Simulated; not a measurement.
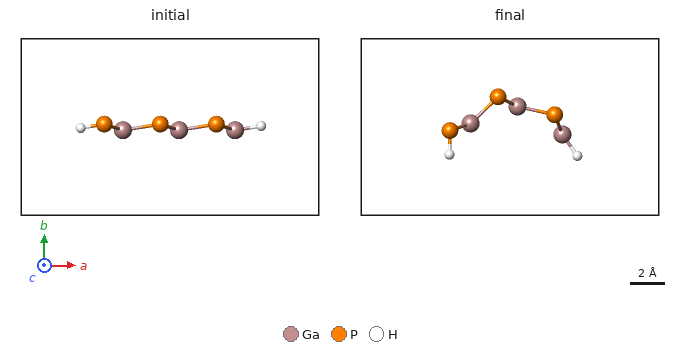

The structure of a wire of composition Ga3P3H2 before (left) and after (right) a relaxation, at one scale.

Style: ball-and-stick. Shown: the 2 repeat of the cell, with the vacuum cut short, along the c axis.

Case: zigzag ribbon, 3 formula units a period, edges capped with H, edge spins parallel.

All numbers below come from DFT PBEsol, scalar-relativistic, plane waves, PAW.

Input
```yaml
crystal:
  lattice:
    - [19.7, 0.0, 0.0]
    - [0.0, 9.7, 0.0]
    - [0.0, 0.0, 3.8580479846]
  atoms:
    - { symbol: Ga, position: [0.3549072829, 0.4812569258, 1.0] }
    - { symbol: Ga, position: [0.5245096973, 0.4812569258, 0.5] }
    - { symbol: Ga, position: [0.6941121117, 0.4812569258, 1.0], spin: 1.0 }
    - { symbol: P, position: [0.2983731447, 0.5187430742, 0.5], spin: 1.0 }
    - { symbol: P, position: [0.4679755591, 0.5187430742, 1.0] }
    - { symbol: P, position: [0.6375779735, 0.5187430742, 0.5] }
    - { symbol: H, position: [0.7727664278, 0.5073336244, 1.0] }
    - { symbol: H, position: [0.2272335722, 0.4951577799, 0.5] }
basis:
  ecutwfc: 420
kpoints:
  mp_grid: { grid: [1, 1, 14] }
hamiltonian:
  xc: pbesol
scf:
  occupations: { method: gaussian, width: 0.05 }
output:
  forces: true
  stress: true
  eigenvalues: true
  populations: true
  write_density: true
  write_potential: true
  elf: true
  volumetric_format: npy
magnetization:
  spin_polarized: true
relax:
  adjacent_minimum: "off"
  f_tol: 0.02
  max_steps: 45
  cell: { fix: [a, b, alpha, beta, gamma], stress_tol: 0.03 }
```

Command:
```bash
dft run input.yaml --threads 4 --pin off --max-ram 11264MiB --backend cpu --events-out ev --progress --plain --runs-dir out
```

What changed between the two?

Answer. The energy falls by 0.423 eV per cell of the calculation in 23 accepted moves (26 points after the start). The largest force component goes from 0.46 to 0.0049 eV/Å. The line search rejected the trial steps at points 6, 18 of the run, counted from 0. The SCF was repeated once at an unchanged geometry on a basis and grid sized afresh for the cell, which shifted the energy by 0.9 meV per cell of the calculation at most. The largest move relative to the centre of the atoms is that of H8, 2.33 Å. Largest moves by element: H 2.33 Å, P 1.63 Å, Ga 1.42 Å. Along the periodic axis the drawn cell goes c 7.716 → 7.561 Å (−2.0 %). Near-neighbour distances that change, for instance: Ga1–P4 2.257 → 2.294 Å, Ga1–P5 2.257 → 2.281 Å, Ga3–H7 1.570 → 1.555 Å, Ga2–P6 2.257 → 2.267 Å. Bond angles that change, for instance: Ga1–P5–Ga2 117.5° → 100.9°, Ga1–P4–H8 117.5° → 101.2°, Ga2–P6–Ga3 117.5° → 108.0°. The program noted that the starting moments weren't kept.

Run time: the PBEsol cell relaxation behind this (8 atoms in its input) took 24 min on 4 threads of Intel Xeon at 2.5 GHz (Skylake/Cascade Lake), with a peak memory of 1.4 GiB. The host was shared, so the time is rough. The program was a development build.
